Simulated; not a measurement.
One cell, run at 7 values of the smearing width.
System: As (R-3m, 2 atoms in the cell).
Method: DFT, LDA (PW92), plane waves (420 eV) with PAW, scalar-relativistic; 10×10×10 k-mesh, Methfessel–Paxton smearing.
ΔE is the free energy less its value at the smallest setting, 0.01 eV.
Dashed lines or grey bands mark the tolerance: 1 meV/atom and 0.1 GPa.
On logarithmic panels, open markers lie below the reference value and filled ones above.
Values: 1 eV, 0.6 eV, 0.3 eV, 0.2 eV, 0.1 eV, 0.03 eV and 0.01 eV.

How do the results converge (to 1 meV/atom and 0.1 GPa)?

The free energy is within 1 meV/atom of the smallest setting's value from 0.3 eV down. It is off by 22 meV/atom at 1 eV and 5.9 meV/atom at 0.6 eV. The pressure is within 0.1 GPa of the smallest setting's value from 0.6 eV down. It is −0.23 GPa at 1 eV and −0.00 GPa at 0.01 eV.

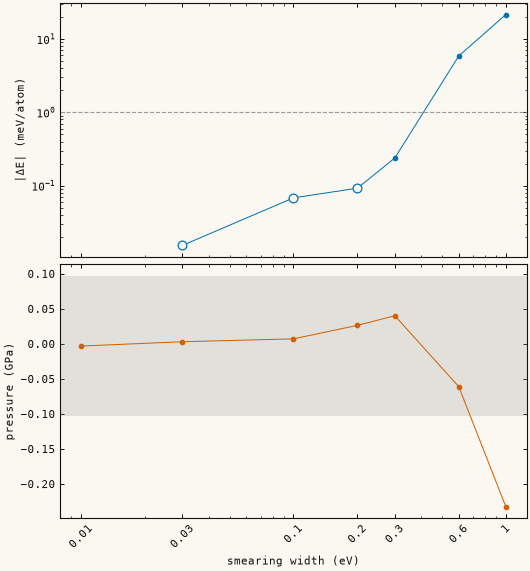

Cost: 7 timed runs behind this (inputs of 2 atoms) needed 2 to 3.6 s of wall time each (median 2.1 s), on 2 threads of Arm Neoverse V1. The hosts were shared, so the times are rough. The program was a development build.
